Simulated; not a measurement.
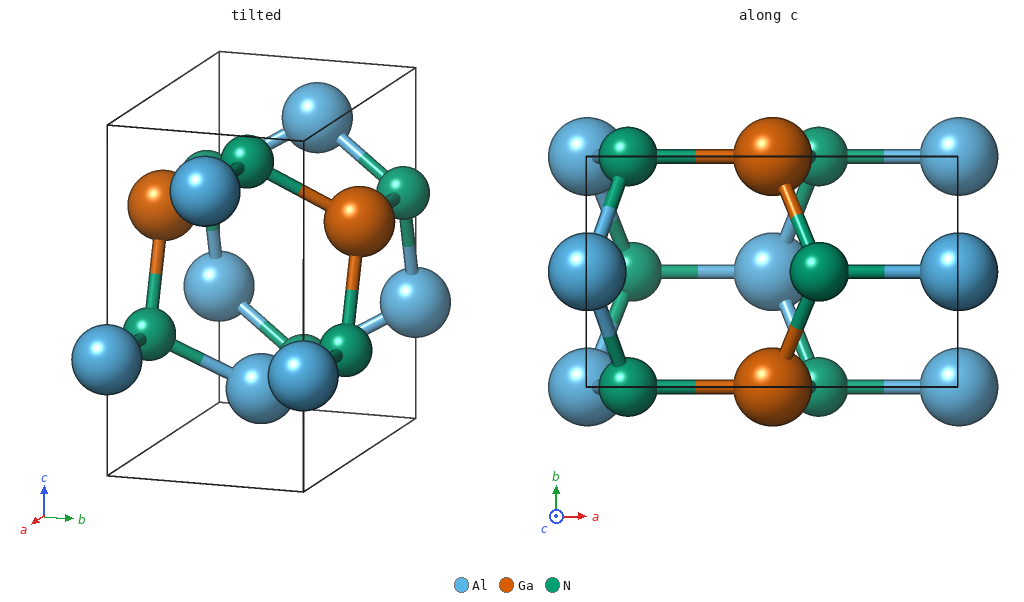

The image is a ball-and-stick drawing of a crystal, viewed slightly off an axis and along the c axis. Thin lines show the conventional unit cell, with boundary atoms drawn in all their periodic places.

Al₃GaN₄, space group Pm (No. 6), a = 5.038 Å, b = 3.125 Å, c = 5.410 Å, α = 90.00°, β = 90.04°, γ = 90.00°. Starting structure: a structure type filled with these elements by a generator (whether the compound takes this form wasn't checked). Earlier steps of the study may have refined or changed the cell and positions. The program was used for an electronic-structure calculation on it.

This one geometry was computed with an electronic-structure code (DFT, plane waves, PAW) at five levels of theory: r2SCAN, HSE06, PBE, PBE with spin-orbit coupling and PBE0. It was relaxed beforehand with r2SCAN.

### Which level gives the highest pressure at this volume, and what does that say about its equilibrium volume?

Highest: PBE (5.1 GPa) and PBE with spin-orbit coupling (5.0 GPa), which points to the largest equilibrium volume. Lowest, with the smallest volume: HSE06 (-0.5 GPa) and PBE0 (-0.6 GPa). Levels within 0.5 GPa of each other can't be told apart.

### How does the band gap change with the level of theory?

PBE with spin-orbit coupling: a gap of 3.57 eV, indirect, though the smallest direct gap is only 2 meV larger; PBE: a gap of 3.58 eV, direct; r2SCAN: a gap of 4.15 eV, direct; HSE06: a gap of 4.93 eV, direct; PBE0: a gap of 5.65 eV, direct.

### Collect the results in a table.

| level | cutoff (eV) | k-mesh of the run's cell | gap (eV) | pressure (GPa) |
| --- | --- | --- | --- | --- |
| r2SCAN | 500 | 6×8×6 | 4.15 | 0.0 |
| HSE06 | 420 | 4×6×4 | 4.93 | -0.5 |
| PBE | 420 | 6×8×6 | 3.58 | 5.1 |
| PBE with spin-orbit coupling | 420 | 6×8×6 | 3.57 | 5.0 |
| PBE0 | 420 | 4×6×4 | 5.65 | -0.6 |

Gaps are taken on the k-mesh, the band path or extra points of each run.

Timing: 5 timed runs behind this (inputs of 8 atoms) took 8.6 s to 1.8 min of wall time each (median 46 s), on 4 threads of Arm Neoverse V2. Among them: PBE band structure, 8.6 s; r2SCAN single point, 14 s; HSE06 single point, 94 s; PBE0 single point, 1.8 min. Launch command: `dft run input.yaml --threads 4 --pin off --max-ram 6451MiB --backend cpu --events-out ev --progress --plain --runs-dir out`. Each time covers all that its run computed. The hosts were shared, so the times are rough. The program was a development build.
